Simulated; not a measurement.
**Geometry relaxation of W**

System: W (Im-3m, 1 atom in the cell).
Method: DFT, LDA, all-electron LAPW, Dirac equation with spin-orbit coupling.

It belongs to a series of runs on one base structure; here: bcc relaxed, LAPW. Figures and captions count atoms from 1; the log counts them from 0 in places.

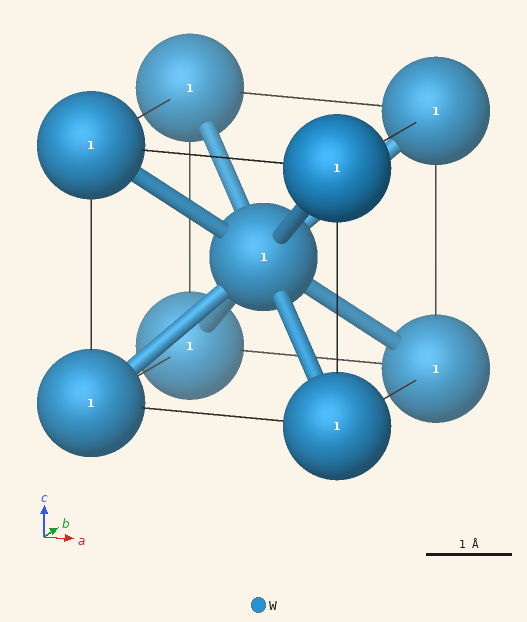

The input geometry (ball-and-stick view of the cell 2 times as large as that of the calculation, set on its symmetry axes, seen slightly off an axis; atoms are numbered from 1 in the order of the input). Near neighbours in the crystal (not all of them lie inside the picture): W has 8 W at 2.72 Å.

Summary:

```csv
quantity,value
outcome,converged
space group (tolerance 0.01 Å),Im-3m (229)
electrons in bands,44
free energy,−439583.7252 eV
Fermi energy,29.625 eV
net moment of the cell,0.00 μB
integrated absolute moment,0.00 μB
pressure,0.04 GPa
final volume,15.43 Å³
largest force (length of the vector) at the end,under 0.001 eV/Å
final cell,"a = 2.717 Å, b = 2.717 Å, c = 2.717 Å, α = 109.47°, β = 109.47°, γ = 109.47°"
hardware,"2 threads of Arm Neoverse V2, 24 GiB of memory available, shared host"
wall time,3.1 min (CPU time 6.2 min)
peak memory,0.9 GiB
```

The input:
```yaml
crystal:
  lattice:
    - [-1.5684183006, 1.5684183006, 1.5684183006]
    - [1.5684183006, -1.5684183006, 1.5684183006]
    - [1.5684183006, 1.5684183006, -1.5684183006]
  atoms:
    - { symbol: W, position: [0.0, 0.0, 0.0] }
kpoints:
  mp_grid: { grid: [18, 18, 18] }
scf:
  occupations: { method: fermi_dirac, width: 0.05 }
hamiltonian:
  xc: lda
  pseudopotentials: { kind: all_electron, lapw: { basis_error: 0.0005 } }
output:
  forces: true
  stress: true
  eigenvalues: true
  populations: true
relax:
  f_tol: 0.005
  max_steps: 25
  cell: {}
magnetization:
  noncollinear: true
  spin_orbit: true
```

Run as:
```bash
dft run input.yaml --threads 2 --pin off --max-ram 5120MiB --backend cpu --events-out ev --progress --plain --runs-dir out
```

What the program printed:
```
The last accepted step is kept in [file] (removed where the run ends without a failure and the disk answers)
W: projections on atomic orbitals take those of the free atom 1s2 2s2 2p6 3s2 3p6 3d10 4s2 4p6 4d10 4f14 5s2 5p6 5d4 6s2, of charge +0.00 (hamiltonian.pseudopotentials.projection_atoms)
LAPW: plane waves up to 9.488 Å⁻¹, error target 5.0e-4 eV per atom; Dirac's equation on spinors; W in spheres of 1.318 Å, 44 of its electrons in bands (how accurate: hamiltonian.pseudopotentials.lapw.basis_error, Limitations)
Engine: dft, aarch64-unknown-linux-gnu
Pseudopotentials: kind: all_electron
Pseudopotential: W, LAPW, valence charge 44, lapw/all_electron/dirac/gaussian/W, Dirac's equation, gaussian nucleus
Functional definition: SPW92
  exchange = slater_x
  correlation = pw_c
non-collinear run that drives no moment, with spin-orbit: no starting moment large enough to seed its density (crystal.atoms[].spin), no starting occupations that ask for one, no magnetisation constraint and no magnetic field, so the semilocal B_xc is pinned to zero
Crystal: 1 atoms, lattice volume = 15.433 Å³
Basis set: ecut = 342.9655985929034 eV, 225 PW (Γ), exchange–correlation at level 2
Bands: 54, of which v1, the nominal top of the filled ones, is band 44 counted from 1 (43 counted from 0)
Symmetry: 48 space group operations + 48 with time reversal
Magnetic group: BNS 229.141 (UNI 1643), of the structure as read, at distance tolerance 2.5e-5 Å
k-points: 195 of 5832
Non-local potential: W, projectors of the file, none
Initial density: superposition of atomic densities (chi_scale 0.1, normalization cell)
Initial wavefunctions: plane waves of lowest kinetic energy (no species holds an atomic orbital)
Functional: x = slater, c = lda
iter 1 solved again at ethr=2.80e-4 eV; its pass at ethr=1.00e-1 eV (dr2=1.23e-1 eV) is discarded
SCF iter   1: F=—  HF=-439583.930820 eV  |F-HF|=—  |Δ(HF+E_count)|=         —  Δρ=3.85e-2  dr2=1.24e-1  dr2_m=0.00e0 (ungated)  ethr=2.80e-4  |M|=0.00e0 ∫|m|=0.00e0 μB  β_m=0.30  ⟨swp⟩=2.9  Hψ=64122  notcnv=0
preconditioner: auto → Kerker (q_TF=auto, 3.249 Å⁻¹)  [metal: Δε(μ)=0.037 eV  Ē_g=31.662 eV  σ=0.050 eV  W_gap=0.18  n_scr=12 (ndim 8)  ℏωp=48.2 eV  f_vac=0.000  D(μ)=0.56/eV (n_scr^D=0)]
spin=Noncollinear: Kerker preconditioning applied to the charge; magnetization (m_x, m_y, m_z) channels mix plain (no charge-response kernel on spin).
SCF iter   2: F=—  HF=-439583.783008 eV  |F-HF|=—  |Δ(HF+E_count)|=   1.48e-1  Δρ=2.71e-2  dr2=6.49e-2  dr2_m=0.00e0 (ungated)  ethr=2.80e-4  |M|=0.00e0 ∫|m|=0.00e0 μB  β_m=0.45  ⟨swp⟩=2.0  Hψ=32392  notcnv=0
SCF iter   3: F=—  HF=-439583.728133 eV  |F-HF|=—  |Δ(HF+E_count)|=   5.49e-2  Δρ=1.29e-2  dr2=1.82e-2  dr2_m=0.00e0 (ungated)  ethr=1.48e-4  |M|=0.00e0 ∫|m|=0.00e0 μB  β_m=0.48  ⟨swp⟩=2.0  Hψ=31462  notcnv=0
SCF iter   4: F=—  HF=-439583.724483 eV  |F-HF|=—  |Δ(HF+E_count)|=         —  Δρ=6.76e-3  dr2=6.14e-3  dr2_m=0.00e0 (ungated)  ethr=4.13e-5  |M|=0.00e0 ∫|m|=0.00e0 μB  β_m=0.74  ⟨swp⟩=2.0  Hψ=30661  notcnv=0
the basis was enlarged: its passes take 1.5 MiB over the memory plan, 2 of 2 planned eigensolver slots
iter 5 solved again at ethr=1.19e-6 eV; its pass at ethr=1.40e-5 eV (dr2=5.26e-4 eV) is discarded
SCF iter   5: F=—  HF=-439583.725138 eV  |F-HF|=—  |Δ(HF+E_count)|=   6.55e-4  Δρ=1.80e-3  dr2=5.25e-4  dr2_m=0.00e0 (ungated)  ethr=1.19e-6  |M|=0.00e0 ∫|m|=0.00e0 μB  β_m=0.87  ⟨swp⟩=2.0  Hψ=51940  notcnv=0
SCF iter   6: F=—  HF=-439583.725159 eV  |F-HF|=—  |Δ(HF+E_count)|=   2.16e-5  Δρ=4.82e-4  dr2=2.01e-5  dr2_m=0.00e0 (ungated)  ethr=1.19e-6  |M|=0.00e0 ∫|m|=0.00e0 μB  β_m=0.94  ⟨swp⟩=2.0  Hψ=30661  notcnv=0
SCF iter   7: F=—  HF=-439583.725160 eV  |F-HF|=—  |Δ(HF+E_count)|=   4.73e-7  Δρ=7.72e-5  dr2=5.03e-7  dr2_m=0.00e0 (ungated)  ethr=4.57e-8  |M|=0.00e0 ∫|m|=0.00e0 μB  β_m=0.97  ⟨swp⟩=2.0  Hψ=30661  notcnv=0
SCF iter   8: F=-439583.725160 eV  HF=-439583.725160 eV  |F-HF|=3.84e-9  |Δ(HF+E_count)|=   3.50e-8  Δρ=1.12e-5  dr2=8.48e-9  dr2_m=0.00e0 (ungated)  ethr=1.14e-9  |M|=0.00e0 ∫|m|=0.00e0 μB  ⟨swp⟩=2.0  Hψ=30661  notcnv=0
SCF 1 converged in 8 iterations: F = -439583.725160 eV  dr2 = 8.48e-9
relax step   1: F+E_penalty+E_count = -439583.72515977 eV  Δ(F+E_penalty+E_count) = +0.000e0 eV  max|allowed force component| = 0.000e0 eV/Å  Δτ_max = 0.0000 Å  P = +0.044 GPa  Ω = 15.433 Å³  (8 SCF iters, accepted)
Initial density: handed on by an earlier stage of this run
Initial wavefunctions: those handed on with the density
iter 1 solved again at ethr=1.81e-11 eV; its pass at ethr=1.00e-1 eV (dr2=7.98e-9 eV) is discarded
SCF iter   1: F=—  HF=-439583.725160 eV  |F-HF|=—  |Δ(HF+E_count)|=         —  Δρ=9.64e-6  dr2=7.24e-9  dr2_m=0.00e0 (ungated)  ethr=2.23e-11 (applied; sched 1.81e-11)  |M|=0.00e0 ∫|m|=0.00e0 μB  β_m=0.30  ⟨swp⟩=6.8  Hψ=66873  notcnv=0
preconditioner: auto → Kerker (q_TF=auto, 3.249 Å⁻¹)  [metal: Δε(μ)=0.041 eV  Ē_g=32.405 eV  σ=0.050 eV  W_gap=0.20  n_scr=12 (ndim 8)  ℏωp=48.2 eV  f_vac=0.000  D(μ)=0.51/eV (n_scr^D=0)]
spin=Noncollinear: Kerker preconditioning applied to the charge; magnetization (m_x, m_y, m_z) channels mix plain (no charge-response kernel on spin).
SCF iter   2: F=-439583.725160 eV  HF=-439583.725160 eV  |F-HF|=5.24e-10  |Δ(HF+E_count)|=   1.22e-9  Δρ=7.91e-6  dr2=5.23e-9  dr2_m=0.00e0 (ungated)  ethr=1.65e-11  |M|=0.00e0 ∫|m|=0.00e0 μB  ⟨swp⟩=2.0  Hψ=30661  notcnv=0
SCF 2 converged in 2 iterations: F = -439583.725160 eV  dr2 = 5.23e-9
relax step   2: F+E_penalty+E_count = -439583.72515978 eV  Δ(F+E_penalty+E_count) = -3.492e-9 eV  max|allowed force component| = 0.000e0 eV/Å  Δτ_max = 0.0000 Å  P = +0.044 GPa  Ω = 15.433 Å³  stress off target by 4.38e-2 GPa  SCF on the basis re-selected at this cell (its energy is not comparable with the rows above)  (2 SCF iters)
```

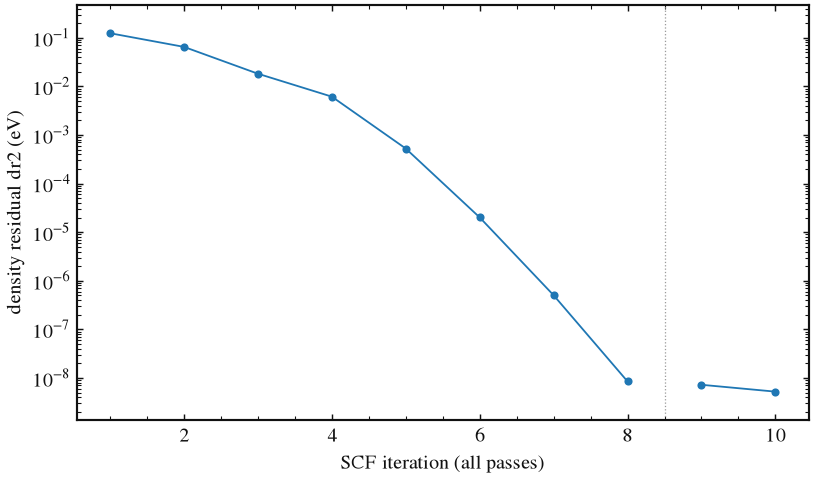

Convergence of the self-consistent field: density residual dr2 against the SCF iteration. The dotted lines part the SCF passes of the relaxation: geometry steps, rejected trials and re-solves on a re-selected basis. The passes take 8 and 2 iterations.

```
basis re-selected at this cell: Δ(F+E_penalty+E_count) = -3.492e-9 eV, ΔP = -0.000 GPa vs the last step (what re-selecting the basis moved, after the strain that the cell walked since its last selection, with what the two solves' SCF thresholds leave and, on support functions, any second-order correction that the steps lacked; it is no measure of the basis error at this ecutwfc). This SCF's stress stands 4.38e-2 GPa from its target on what of the cell is left free (relax.cell.stress_tol is 5.00e-2 GPa) and its largest allowed force component is 0.00e0 eV/Å (relax.f_tol is 5.00e-3 eV/Å): within both
SCF converged after 2 iterations
Magnetization: |M| = 0.0000 μB,  M = (+0.0000, +0.0000, +0.0000) μB
Absolute magnetization: 0.0000 μB (∫|m|)
  site 0: m = (+0.0000, +0.0000, +0.0000) μB, |m| = 0.0000 μB  (R = 1.32 Å)
Free energy (F): -439583.725160 eV
Harris-Foulkes:  -439583.725160 eV  (|F-HF|=5.24e-10)
Internal energy: -439583.720920 eV  (E = F + TS)
E sigma→0 (E₀):  -439583.723040 eV
Entropy (-TS):   -0.004240 eV (-4.240 meV/atom)
Fermi energy:    29.625106 eV
--- Per-component energies (eV) ---
  E_band       = -4334.356558
  E_kinetic    = 494896.867952
  E_xc         = -8597.206899
  E_electrostatic = -925883.381973  (all electrons and nuclei)
  E_smearing   = -0.004240  (= −TS)
  E_closure    = 0.000000  (closes the sum)
  E_atoms      = -439570.854346  (free atoms, spherical and without spin; not in F)
  Σ components = -439583.725160   (vs F -439583.725160, Δ=0.00e0)
  Basis errors (estimates in eV, not in F): energy 1.4e-4 per atom: plane waves 1.2e-4 (6.4e-5 summed), levels above the bands 4.9e-118, relativity 1.4e-8, radial functions 1.8e-5, core shells 9.2e-8; eigenvalues (radial functions only) 4.3e-7; not estimated: angular momenta, meshes, grids; target (lapw.basis_error) 5.0e-4; muffin-tin radii W 1.318 Å
--- Forces (eV/Å), atoms counted from 1 ---
  atom   1  W      0.00000000    -0.00000000    -0.00000000
  max |Σ_I F_I| component: 1.07e-25 eV/Å
--- Stress (GPa, compression-positive) ---
        0.043786       0.000000       0.000000
        0.000000       0.043786       0.000000
        0.000000       0.000000       0.043786
  P = ⅓ Tr σ = 0.0438 GPa (0.438 kbar)
--- Band table (eV; the first three rows and the last of 195) ---
  k-point 0: bands = ["-436.2444", "-436.2444", "-368.3120", "-368.3120", "-368.3120", "-368.3120", "-210.1632", "-210.1632", "-210.1632", "-210.1632", "-197.6518", "-197.6518", "-197.6518", "-197.6518", "-197.6281", "-197.6281", "-44.2428", "-44.2428", "-15.2717", "-15.2717", "-5.0941", "-5.0941", "-5.0941", "-5.0941", "0.4158", "0.4158", "0.4158", "0.4158", "0.4421", "0.4421", "2.6472", "2.6472", "2.6472", "2.6472", "2.6656", "2.6656", "2.7004", "2.7004", "19.9447", "19.9447", "28.1722", "28.1722", "28.1722", "28.1722", "28.6882", "28.6882", "31.9812", "31.9812", "31.9812", "31.9812", "44.3077", "44.3077", "44.3232", "44.3232"]
  k-point 1: bands = ["-436.2444", "-436.2444", "-368.3120", "-368.3120", "-368.3120", "-368.3120", "-210.1632", "-210.1632", "-210.1632", "-210.1632", "-197.6518", "-197.6518", "-197.6518", "-197.6518", "-197.6281", "-197.6281", "-44.2382", "-44.2382", "-15.2838", "-15.2838", "-5.1363", "-5.1363", "-5.1022", "-5.1022", "0.4156", "0.4156", "0.4159", "0.4159", "0.4421", "0.4421", "2.6472", "2.6472", "2.6480", "2.6480", "2.6649", "2.6649", "2.6998", "2.6998", "20.1002", "20.1002", "28.1195", "28.1195", "28.2226", "28.2226", "28.7260", "28.7260", "31.8269", "31.8269", "31.9842", "31.9842", "44.4511", "44.4511", "44.5766", "44.5766"]
  k-point 2: bands = ["-436.2444", "-436.2444", "-368.3120", "-368.3120", "-368.3120", "-368.3120", "-210.1632", "-210.1632", "-210.1632", "-210.1632", "-197.6518", "-197.6518", "-197.6518", "-197.6518", "-197.6281", "-197.6281", "-44.2250", "-44.2250", "-15.3185", "-15.3185", "-5.2562", "-5.2562", "-5.1256", "-5.1256", "0.4151", "0.4151", "0.4160", "0.4160", "0.4419", "0.4419", "2.6473", "2.6473", "2.6502", "2.6502", "2.6631", "2.6631", "2.6982", "2.6982", "20.5479", "20.5479", "27.9273", "27.9273", "28.1973", "28.1973", "29.0407", "29.0407", "31.4955", "31.4955", "32.0010", "32.0010", "44.7887", "44.7887", "45.3298", "45.3298"]
  k-point 194: bands = ["-436.2444", "-436.2444", "-368.3120", "-368.3120", "-368.3120", "-368.3120", "-210.1632", "-210.1632", "-210.1632", "-210.1632", "-197.6518", "-197.6518", "-197.6518", "-197.6518", "-197.6281", "-197.6281", "-43.9755", "-43.9755", "-15.8932", "-15.8932", "-6.2796", "-6.2796", "-6.2796", "-6.2796", "0.4176", "0.4176", "0.4176", "0.4176", "0.4343", "0.4343", "2.6343", "2.6343", "2.6669", "2.6669", "2.6754", "2.6754", "2.6754", "2.6754", "23.6075", "23.6075", "23.6075", "23.6075", "34.7880", "34.7880", "34.7880", "34.7880", "35.5239", "35.5239", "36.3068", "36.3068", "39.0223", "39.0223", "39.0223", "39.0223"]
--- Relaxed structure (1 steps of the walk, 1 accepted, 1 SCFs on fresh bases) ---
  F+E_penalty+E_count = -439583.72515978 eV   max|allowed force component| = 0.000e0 eV/Å   (the final SCF, on the basis selected at the relaxed cell)
  cell:  # Å, volume = 15.4328 Å³
    - [-1.5684183006, 1.5684183006, 1.5684183006]
    - [1.5684183006, -1.5684183006, 1.5684183006]
    - [1.5684183006, 1.5684183006, -1.5684183006]
  atoms:
    - { symbol: W, position: [0.0, 0.0, 0.0] }
--- Löwdin populations: 1 site ---
  site symbol       q [e]
     0      W     73.7960
  spilling = 0.002757 (of n_electrons = 74.000000)
```

File populations.tsv:
```
# site	symbol	l	j	q
# orbitals = lowdin
# n_electrons = 74.000000
# spilling = 0.002757
# projection_atom_W: 1s2 2s2 2p6 3s2 3p6 3d10 4s2 4p6 4d10 4f14 5s2 5p6 5d4 6s2
0	W	0_1S	0.5	1.999999
0	W	0_2S	0.5	1.999978
0	W	0_3S	0.5	1.999748
0	W	0_4S	0.5	1.997348
0	W	0_5S	0.5	1.959906
0	W	0_6S	0.5	0.891993
0	W	1_2P	0.5	1.989446
0	W	1_2P	1.5	3.999984
0	W	1_3P	0.5	1.990286
0	W	1_3P	1.5	3.997291
0	W	1_4P	0.5	1.987689
0	W	1_4P	1.5	3.995757
0	W	1_5P	0.5	1.978285
0	W	1_5P	1.5	3.982597
0	W	2_3D	1.5	3.999031
0	W	2_3D	2.5	5.999748
0	W	2_4D	1.5	3.998375
0	W	2_4D	2.5	5.998909
0	W	2_5D	1.5	2.292218
0	W	2_5D	2.5	2.739014
0	W	3_4F	2.5	5.999431
0	W	3_4F	3.5	7.998969
```

Trajectory as extended XYZ (Å, eV, eV/Å), 2 frames, from step=1 to step=2:
```
1
Lattice="-1.5684 1.5684 1.5684 1.5684 -1.5684 1.5684 1.5684 1.5684 -1.5684" Properties=species:S:1:pos:R:3:forces:R:3 step=1 energy=-439583.72516 pressure_GPa=0.04
W     0.0000    0.0000    0.0000    0.0000   0.0000   0.0000
1
Lattice="-1.5684 1.5684 1.5684 1.5684 -1.5684 1.5684 1.5684 1.5684 -1.5684" Properties=species:S:1:pos:R:3:forces:R:3 step=2 energy=-439583.72516 pressure_GPa=0.04
W     0.0000    0.0000    0.0000    0.0000   0.0000   0.0000
```
